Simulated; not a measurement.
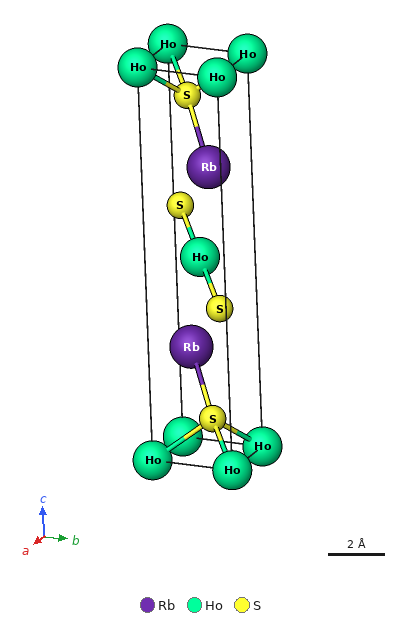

The structure as given in the input (ball-and-stick view of the reduced cell, seen slightly off an axis). An atom can appear more than once, as a periodic image. Near neighbours in the periodic cell (some may lie outside the picture): Rb has 6 S at 3.25 Å; Ho has 6 S at 2.79 Å; S has 3 Ho at 2.79 Å and 3 Rb at 3.25 Å.

# Run report: RbHoS₂, single-point calculation (part 1 of 3)

- system: RbHoS₂ (R-3m, 8 atoms in the cell)
- method: DFT PBEsol+U+J, scalar-relativistic, plane waves, PAW, U = 7 eV, J = 0.5 eV on Ho atom 2 f; U = 7 eV, J = 0.5 eV on Ho atom 6 f

The structure was built on a prototype by a generator; it need not be a known phase. The run did not end well. It belongs to a series of runs on one base structure; here: random orbitals: harmonics, low filling.

### Input
```yaml
crystal:
  lattice:
    - [2.04449109, -1.18038748, 14.84456562]
    - [-2.04449109, -1.18038748, 14.84456562]
    - [0.0, -4.72154992, 14.84456562]
  atoms:
    - { symbol: Rb, position: [0.5, 0.5, 0.75] }
    - { symbol: Ho, position: [0.0, 0.0, 0.0], spin: 0.3 }
    - { symbol: S, position: [0.2667, 0.2667, 0.86665] }
    - { symbol: S, position: [0.7333, 0.7333, 0.63335] }
    - { symbol: Rb, position: [0.5, 0.5, 0.25] }
    - { symbol: Ho, position: [0.0, 0.0, 0.5], spin: -0.3 }
    - { symbol: S, position: [0.2667, 0.2667, 0.36665] }
    - { symbol: S, position: [0.7333, 0.7333, 0.13335] }
basis:
  ecutwfc: 420
  ecutrho_ratio: 4
kpoints:
  mp_grid: { grid: [5, 5, 5] }
hamiltonian:
  xc: pbesol
  hubbard:
    sites:
      - { site: 1, l: f, u: 7.0, j: 0.5, starting_ns: [{ spin: up, occupation_matrix: s1up }, { spin: down, occupation_matrix: s1down }] }
      - { site: 5, l: f, u: 7.0, j: 0.5, starting_ns: [{ spin: up, occupation_matrix: s5up }, { spin: down, occupation_matrix: s5down }] }
    occupation_matrices:
      s1up:
        matrix:
          - [0.02, 0.0, 0.0, 0.0, 0.0, 0.0, 0.0]
          - [0.0, 0.97, 0.0, 0.0, 0.0, 0.0, 0.0]
          - [0.0, 0.0, 0.97, 0.0, 0.0, 0.0, 0.0]
          - [0.0, 0.0, 0.0, 0.97, 0.0, 0.0, 0.0]
          - [0.0, 0.0, 0.0, 0.0, 0.97, 0.0, 0.0]
          - [0.0, 0.0, 0.0, 0.0, 0.0, 0.97, 0.0]
          - [0.0, 0.0, 0.0, 0.0, 0.0, 0.0, 0.02]
      s1down:
        matrix:
          - [0.02, 0.0, 0.0, 0.0, 0.0, 0.0, 0.0]
          - [0.0, 0.97, 0.0, 0.0, 0.0, 0.0, 0.0]
          - [0.0, 0.0, 0.97, 0.0, 0.0, 0.0, 0.0]
          - [0.0, 0.0, 0.0, 0.97, 0.0, 0.0, 0.0]
          - [0.0, 0.0, 0.0, 0.0, 0.97, 0.0, 0.0]
          - [0.0, 0.0, 0.0, 0.0, 0.0, 0.02, 0.0]
          - [0.0, 0.0, 0.0, 0.0, 0.0, 0.0, 0.97]
      s5up:
        matrix:
          - [0.97, 0.0, 0.0, 0.0, 0.0, 0.0, 0.0]
          - [0.0, 0.97, 0.0, 0.0, 0.0, 0.0, 0.0]
          - [0.0, 0.0, 0.97, 0.0, 0.0, 0.0, 0.0]
          - [0.0, 0.0, 0.0, 0.97, 0.0, 0.0, 0.0]
          - [0.0, 0.0, 0.0, 0.0, 0.97, 0.0, 0.0]
          - [0.0, 0.0, 0.0, 0.0, 0.0, 0.02, 0.0]
          - [0.0, 0.0, 0.0, 0.0, 0.0, 0.0, 0.02]
      s5down:
        matrix:
          - [0.97, 0.0, 0.0, 0.0, 0.0, 0.0, 0.0]
          - [0.0, 0.97, 0.0, 0.0, 0.0, 0.0, 0.0]
          - [0.0, 0.0, 0.02, 0.0, 0.0, 0.0, 0.0]
          - [0.0, 0.0, 0.0, 0.02, 0.0, 0.0, 0.0]
          - [0.0, 0.0, 0.0, 0.0, 0.97, 0.0, 0.0]
          - [0.0, 0.0, 0.0, 0.0, 0.0, 0.97, 0.0]
          - [0.0, 0.0, 0.0, 0.0, 0.0, 0.0, 0.97]
    ns_hold: { iters: 5 }
scf:
  occupations: { method: gaussian, width: 0.05 }
  lower_state_search: "off"
  max_iter: 150
output:
  forces: true
  stress: true
  eigenvalues: true
  populations: true
  hubbard: { sites: [{ site: 1, l: f }, { site: 5, l: f }] }
magnetization:
  spin_polarized: true
```

Hardware: 8 threads of Arm Neoverse N1, 16 GiB of memory available, shared host.

Run as:
```bash
dft run input.yaml --threads 8 --pin off --max-ram 12288MiB --backend cpu --events-out ev --progress --plain --runs-dir out
```

### Output
```
Warning: crystal.symmetry: narrowed to the stabiliser of the occupation matrices — unitary ops 12 → 4, anti-unitary 12 → 0; lowered by the specified shells (site 1, l: f), (site 5, l: f); largest admitted image defect 4.4e-16, smallest excluded 7.1e-1 — at a splitting's scale: the group the occupation matrices' own texture admits
basis.fft_grid_basis auto: the FFT boxes are laid along the combinations [[1, 0, -1], [0, 1, -1], [1, 1, -1]] of the cell's own vectors, 4.089, 4.089 and 15.031 Å long. The dense box has 30×30×108 points. Along the cell's own vectors, as sized, it would have 108×108×108, 12.96 times as many. Of the 12 symmetry operations that the crystal satisfies within crystal.symmetry.tolerance (time reversal apart; of a slab, those that keep its plane) the dense box along the cell's own vectors carries 12, and the one as laid loses 8 of those. basis.fft_grid_basis: typed keeps the cell's own vectors: state it where this run's energies or levels are differenced outside the engine with another run's, or held beside a run that keeps those vectors.
Rb: projections on atomic orbitals take those of the free atom [Ar 3d10] 4s2 4p6 5s1, of charge +0.00 (hamiltonian.pseudopotentials.projection_atoms); the dataset's partial waves leave at most 2.5e-6 of an orbital's norm unspanned inside its sphere
Ho: projections on atomic orbitals take those of the free atom [Kr 4d10] 4f11 5s2 5p6 5d0 6s2, of charge +0.00 (hamiltonian.pseudopotentials.projection_atoms); the dataset's partial waves leave at most 4.5e-4 of an orbital's norm unspanned inside its sphere
S: projections on atomic orbitals take those of the free atom [Ne] 3s2 3p4, of charge +0.00 (hamiltonian.pseudopotentials.projection_atoms); the dataset's partial waves leave at most 1.6e-7 of an orbital's norm unspanned inside its sphere
Engine: dft, aarch64-unknown-linux-gnu
Pseudopotentials: kind: paw
Pseudopotential: Rb, paw, valence charge 9, recommended cutoff 420 eV (normal), Rb.paw
Pseudopotential: Ho, paw, valence charge 21, recommended cutoff 420 eV (normal), Ho.paw
Pseudopotential: S, paw, valence charge 6, recommended cutoff 420 eV (normal), S.paw
Functional definition: PBEsol
  exchange = pbesol_x
  correlation = pbesol_c
Crystal: 8 atoms, lattice volume = 214.946 Å³
Basis set: ecut = 420 eV, 4177 PW (Γ), FFT grids on a1−a3, a2−a3, a1+a2−a3, exchange–correlation on 60×60×216 points (8 copies of the dense FFT grid, shifted against one another)
Bands: 51, of which v1, the nominal top of the filled ones, is band 42 counted from 1 (41 counted from 0)
Symmetry: 4 space group operations
k-points: 39 of 125
Non-local potential: Rb, projectors of the file, l = 0: 3, l = 1: 2, l = 2: 2
Non-local potential: Ho, projectors of the file, l = 0: 3, l = 1: 2, l = 2: 2, l = 3: 3
Non-local potential: S, projectors of the file, l = 0: 2, l = 1: 2, l = 2: 2
PAW form: soft (Blöchl's): semilocal exchange-correlation on the pseudo side does not see the compensation charge
PAW frozen core: Rb, regenerated for the run's functional, and the local potential with it (the file was generated under x = pbe(κ = 0.804, μ = 0.2195149727645171), c = pbe(β = 0.06672455060314922))
PAW frozen core: Ho, regenerated for the run's functional, and the local potential with it (the file was generated under x = pbe(κ = 0.804, μ = 0.2195149727645171), c = pbe(β = 0.06672455060314922))
PAW frozen core: S, regenerated for the run's functional, and the local potential with it (the file was generated under x = pbe(κ = 0.804, μ = 0.2195149727645171), c = pbe(β = 0.06672455060314922))
PAW one-centre angular grid: Rb, 110 points (default); XC on 64 Gauss nodes
PAW one-centre angular grid: Ho, 590 points (default); XC on 64 Gauss nodes
PAW one-centre angular grid: S, 110 points (default); XC on 64 Gauss nodes
Initial density: superposition of atomic densities (chi_scale 0.1, normalization cell, long waves kept (reshape's long-wave potential 0.06 eV rms))
Starting moments: Σ|m| = 0.6 μB on 2 of 8 sites
Initial wavefunctions: pseudopotential atomic-orbital guess
Functional: x = pbesol(κ = 0.804, μ = 0.12345679012345678), c = pbesol(β = 0.046)
```

The run behind this (8 atoms in its input) was stopped at its time limit after 6.7 min of wall time on 8 threads of Arm Neoverse N1. The machine was shared, and the program was a development build.
